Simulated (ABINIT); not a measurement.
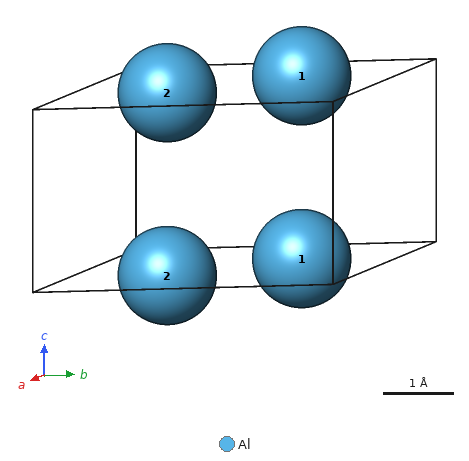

Fig. 1: The structure as given in the input (spheres-only view of the cell of the calculation, seen slightly off an axis; atoms are numbered from 1 in the order of the input). An atom can appear more than once, as a periodic image.

Al: optical-spectrum calculation (part 1 of 2)

Al (P6/mmm, 2 atoms in the cell), computed with Kohn-Sham DFT of a periodic cell, LDA, PseudoDojo NC SR LDA v0.4.1 standard, no spin polarisation (ABINIT 10.8.3).

The structure was built on a prototype by a generator; it need not be a known phase. The geometry was changed: volume scaled by 0.92.

## Input file
```
# Datasets
ndtset 3

# Pseudopotentials
pp_dirpath "./"
pseudos "Al.upf"

# Structure
structure "poscar:POSCAR"
natom 2
chkprim 0
chksymtnons 0
tolsym 1.0e-6

# Plane-wave basis
ecut 22.0

# k points
ngkpt 12 12 16
nshiftk 1
shiftk 0.0 0.0 0.5
istwfk *1

# Exchange and correlation
ixc 7

# Bands and occupations
occopt 3
tsmear 0.2 eV

# SCF cycle
nstep 80

# Output
iomode 3
prteig 0
prtebands 0

# Dataset 1: ground state
nband1 7
tolvrs1 1.0e-12
prtden1 1
prtwf1 0
kptopt1 1

# Dataset 2: empty bands at fixed density
iscf2 -3
getden2 1
nband2 15
nbdbuf2 4
tolwfr2 1.0e-12
nstep2 120
prtden2 0
kptopt2 1

# Dataset 3: wave functions and velocity matrix elements in the full zone
optdriver3 8
wfk_task3 "wfk_optics_fullbz"
getwfk3 2
nband3 11
kptopt3 1
prtevk3 1
inclvkb3 2
```

## File POSCAR
```
Al
1.0
    4.3684799718      0.0000000000      0.0000000000
   -2.1842399859      3.7832149198      0.0000000000
    0.0000000000      0.0000000000      2.6479703383
Al
2
Direct
    0.3333300000      0.6666700000      0.0000000000  Al
    0.6666700000      0.3333300000      0.0000000000  Al
```

## File optic.abi
```
&FILES
 ddkfile_1 = 'runo_DS3_1_EVK.nc',
 ddkfile_2 = 'runo_DS3_2_EVK.nc',
 ddkfile_3 = 'runo_DS3_3_EVK.nc',
 wfkfile = 'runo_DS3_WFK.nc'
/
&PARAMETERS
 broadening = 0.005512,
 domega = 0.002,
 maxomega = 0.8,
 scissor = 0.000000,
 tolerance = 0.002
/
&COMPUTATIONS
 num_lin_comp = 2,
 lin_comp = 11,33,
 num_nonlin_comp = 0
/
```

Machine: 1 thread of AMD EPYC (Zen 3), 200 GiB of memory available, shared host.

Launch command:
```bash
abinit run.abi > log 2>&1
optic optic.abi > optic.log 2>&1
```

## What the program printed
```
.Version 10.8.3 of ABINIT
 DATASET    1 : space group Cm m m (# 65); Bravais oC (1-face-center ortho.)
================================================================================
 Values of the parameters that define the memory need for DATASET  1.
     intxc =       0    ionmov =       0      iscf =       7    lmnmax =       6
     lnmax =       6     mgfft =      36  mpssoang =       3    mqgrid =    3001
     natom =       2  nloc_mem =       1    nspden =       1   nspinor =       1
    nsppol =       1      nsym =       8    n1xccc =    2501    ntypat =       1
    occopt =       3   xclevel =       1
       mpw =        1480          nfft =       31104          nkpt =         344
================================================================================
================================================================================

 DATASET    2 : space group Cm m m (# 65); Bravais oC (1-face-center ortho.)
================================================================================
 Values of the parameters that define the memory need for DATASET  2.
     intxc =       0    ionmov =       0      iscf =      -3    lmnmax =       6
     lnmax =       6     mgfft =      36  mpssoang =       3    mqgrid =    3001
     natom =       2  nloc_mem =       1    nspden =       1   nspinor =       1
    nsppol =       1      nsym =       8    n1xccc =    2501    ntypat =       1
    occopt =       3   xclevel =       1
       mpw =        1480          nfft =       31104          nkpt =         344
================================================================================
================================================================================

 DATASET    3 : space group Cm m m (# 65); Bravais oC (1-face-center ortho.)
================================================================================
 Values of the parameters that define the memory need for DATASET  3.
     intxc =       0    ionmov =       0      iscf =       7    lmnmax =       6
     lnmax =       6     mgfft =      36  mpssoang =       3    mqgrid =    3001
     natom =       2  nloc_mem =       1    nspden =       1   nspinor =       1
    nsppol =       1      nsym =       8    n1xccc =    2501    ntypat =       1
    occopt =       3   xclevel =       1
       mpw =        1480          nfft =       31104          nkpt =         344
================================================================================
================================================================================

--------------------------------------------------------------------------------
------------- Echo of variables that govern the present computation ------------
--------------------------------------------------------------------------------
 -outvars: echo values of preprocessed input variables --------
            acell      8.2552309691E+00  8.2552309691E+00  5.0039387289E+00 Bohr
              amu      2.69815390E+01
          chkprim           0
      chksymtnons           0
             ecut      2.20000000E+01 Hartree
           getden1          0
           getden2          1
           getden3          0
           getwfk1          0
           getwfk2          0
           getwfk3          2
             iscf1          7
             iscf2         -3
             iscf3          7
              ixc           7
           jdtset        1    2    3
                       outvar_i_n : Printing only first  50 k-points.
         kptrlatt       12    0    0      0   12    0      0    0   16
          kptrlen      8.00630197E+01
            natom           2
            nband1          7
            nband2         15
            nband3         11
           nbdbuf1          0
           nbdbuf2          4
           nbdbuf3          0
           ndtset           3
            ngfft          36      36      24
             nkpt         344
            nstep1         80
            nstep2        120
            nstep3         80
             nsym           8
           ntypat           1
                       prtocc : prtvol=0, do not print more k-points.
                       prtocc : prtvol=0, do not print more k-points.
                       prtocc : prtvol=0, do not print more k-points.
           occopt           3
        optdriver1          0
        optdriver2          0
        optdriver3          8
           prtden1          1
           prtden2          0
           prtden3          1
        prtebands           0
           prteig           0
           prtevk1          0
           prtevk2          0
           prtevk3          1
            prtwf1          0
            prtwf2          1
            prtwf3          1
            rprim      1.0000000000E+00  4.9496219450E-08  0.0000000000E+00
                      -5.0000001429E-01  8.6602539554E-01  0.0000000000E+00
                       0.0000000000E+00  0.0000000000E+00  1.0000000000E+00
           shiftk      0.00000000E+00  0.00000000E+00  5.00000000E-01
          spgroup          65
           tolsym      1.00000000E-06
           tolvrs1     1.00000000E-12
           tolvrs2     0.00000000E+00
           tolvrs3     0.00000000E+00
           tolwfr1     0.00000000E+00
           tolwfr2     1.00000000E-12
           tolwfr3     0.00000000E+00
           tsmear      7.34986444E-03 Hartree
            typat      1  1
         wfk_task1          0
         wfk_task2          0
         wfk_task3          7
                       outvars : Printing only first  50 k-points.
           xangst     -2.1884012875E-05  2.5221558185E+00  0.0000000000E+00
                       2.1842618699E+00  1.2610591013E+00  0.0000000000E+00
            xcart     -4.1354790869E-05  4.7661837438E+00  0.0000000000E+00
                       4.1276567214E+00  2.3830563300E+00  0.0000000000E+00
             xred      3.3333000000E-01  6.6667000000E-01  0.0000000000E+00
                       6.6667000000E-01  3.3333000000E-01  0.0000000000E+00
            znucl       13.00000

================================================================================

 chkinp: Checking input parameters for consistency, jdtset=   1.

 chkinp: Checking input parameters for consistency, jdtset=   2.

 chkinp: Checking input parameters for consistency, jdtset=   3.

================================================================================
== DATASET  1 ==================================================================

--- !DatasetInfo
iteration_state: {dtset: 1, }
dimensions: {natom: 2, nkpt: 344, mband: 7, nsppol: 1, nspinor: 1, nspden: 1, mpw: 1480, }
cutoff_energies: {ecut:  22.0, pawecutdg:  -1.0, }
electrons: {nelect:   6.00000000E+00, charge:   0.00000000E+00, occopt:   3.00000000E+00, tsmear:   7.34986444E-03, }
meta: {optdriver: 0, ionmov: 0, optcell: 0, iscf: 7, paral_kgb: 0, }
...

 Exchange-correlation functional for the present dataset will be:
  LDA: Perdew-Wang 92 LSD fit to Ceperley-Alder data - ixc=7
  J.P.Perdew and Y.Wang, PRB 45, 13244 (1992)

 Real(R)+Recip(G) space primitive vectors, cartesian coordinates (Bohr,Bohr^-1):
 R(1)=  8.2552310  0.0000004  0.0000000  G(1)=  0.1211353  0.0699375  0.0000000
 R(2)= -4.1276156  7.1492397  0.0000000  G(2)= -0.0000000  0.1398750  0.0000000
 R(3)=  0.0000000  0.0000000  5.0039387  G(3)=  0.0000000  0.0000000  0.1998426
 Unit cell volume ucvol=  2.9532559E+02 bohr^3
 Angles (23,13,12)=  9.00000000E+01  9.00000000E+01  1.19999998E+02 degrees

 getcut: wavevector=  0.0000  0.0000  0.0000  ngfft=  36  36  24
         ecut(hartree)=     22.000   => boxcut(ratio)=   2.06536

--- Pseudopotential description ------------------------------------------------
- pspini: atom type   1  psp file is ./Al.upf
  13.00000   3.00000  180309                  znucl, zion, pspdat
12 -1012 2 -1 1854                            pspcod,pspxc,lmax,lloc,mmax
     nproj     2     2     2

   6.89269717E+00                                ecore*ucvol(ha*bohr**3)
--------------------------------------------------------------------------------

================================================================================

--- !BeginCycle
iteration_state: {dtset: 1, }
solver: {iscf: 7, nstep: 80, nline: 4, wfoptalg: 0, }
tolerances: {tolvrs: 1.00E-12, }
...

     iter   Etot(hartree)      deltaE(h)  residm     vres2
 ETOT  1  -4.6834259070782    -4.683E+00 3.301E-02 3.197E+00
 ETOT  2  -4.6869642738335    -3.538E-03 3.798E-03 3.130E-01
 ETOT  3  -4.6870082047322    -4.393E-05 7.356E-04 5.646E-03
 ETOT  4  -4.6870086621637    -4.574E-07 9.324E-04 9.271E-05
 ETOT  5  -4.6870086724579    -1.029E-08 4.840E-04 1.581E-06
 ETOT  6  -4.6870086726405    -1.826E-10 5.095E-04 3.859E-08
 ETOT  7  -4.6870086726442    -3.685E-12 2.754E-04 4.095E-10
 ETOT  8  -4.6870086726442    -4.707E-14 4.031E-04 2.855E-12
 ETOT  9  -4.6870086726442     7.105E-15 2.407E-04 4.642E-15

 At SCF step    9       vres2   =  4.64E-15 < tolvrs=  1.00E-12 =>converged.

 Cartesian components of stress tensor (hartree/bohr^3)
  sigma(1 1)= -1.38654017E-04  sigma(3 2)=  0.00000000E+00
  sigma(2 2)= -1.38712718E-04  sigma(3 1)=  0.00000000E+00
  sigma(3 3)= -1.20455634E-04  sigma(2 1)= -5.08367849E-08
```

The ABINIT run behind this (2 atoms in its input) took 4.7 min (wall time) on one thread of AMD EPYC 7R43 (Zen 3). The machine was shared with other jobs, which can slow a run.
